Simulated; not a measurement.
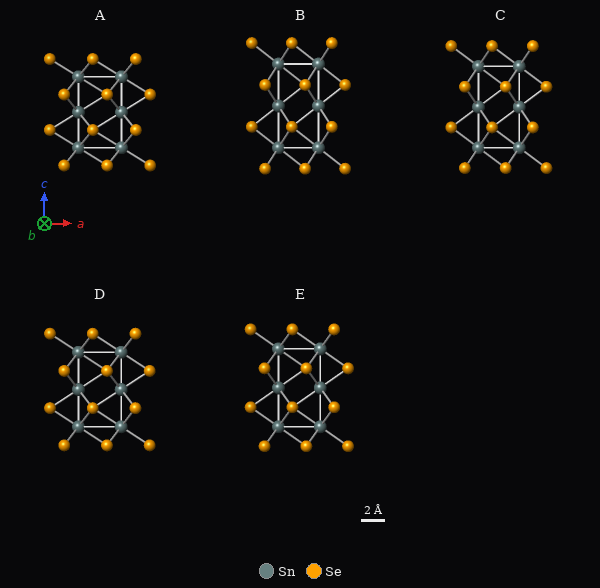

5 geometries from one relaxation of a crystal of SnSe (built on the nickel arsenide_194 type), in shuffled order. The picture is a ball-and-stick view of the cell of the calculation, seen along the b axis.

Case: nickel arsenide type (P6_3/mmc, No. 194).

Method: DFT r2SCAN, scalar-relativistic, plane waves, PAW. (plane-wave cutoff 500 eV; k-point mesh 12 × 12 × 8; occupations gaussian; smearing width 0.1 eV; no spin polarisation; cell and atoms relaxed; force threshold 0.01 eV/Å; at most 80 steps)

Order the frames from highest to lowest energy.

A, D, E, C, B. They are steps 0, 1, 2, 3, 6, at +97.9 meV per atom, +57.5 meV per atom, +24.8 meV per atom, +4.9 meV per atom relative to the last. No atom moves by more than 0.005 Å relative to the cell. The drawn cell changes as follows: a = b 4.446 → 4.134 Å (−7.0 %), c 6.352 → 7.493 Å (+18.0 %); the volume changes by +2.0 %. Among the contacts that change: Se–Sn 3.018 → 3.034 Å. Bond angles that change, for instance: Sn–Se–Sn 63.5° → 76.3°, Se–Sn–Se 85.1° → 94.1°, Sn–Se–Sn 94.9° → 85.9°. The space group stays P6_3/mmc (No. 194). Over 5 accepted moves (6 points after the start) the energy falls by 97.9 meV per atom. All forces vanish by symmetry, so only the cell relaxes. The pressure goes from 1.92 to 0.00 GPa. The SCF was repeated once at an unchanged geometry on a basis and grid sized afresh for the cell, which shifted the energy by 0.4 meV per atom at most. Cost: 6.9 min on 1 thread of Arm Neoverse V2 (shared host), peak memory 0.9 GiB.
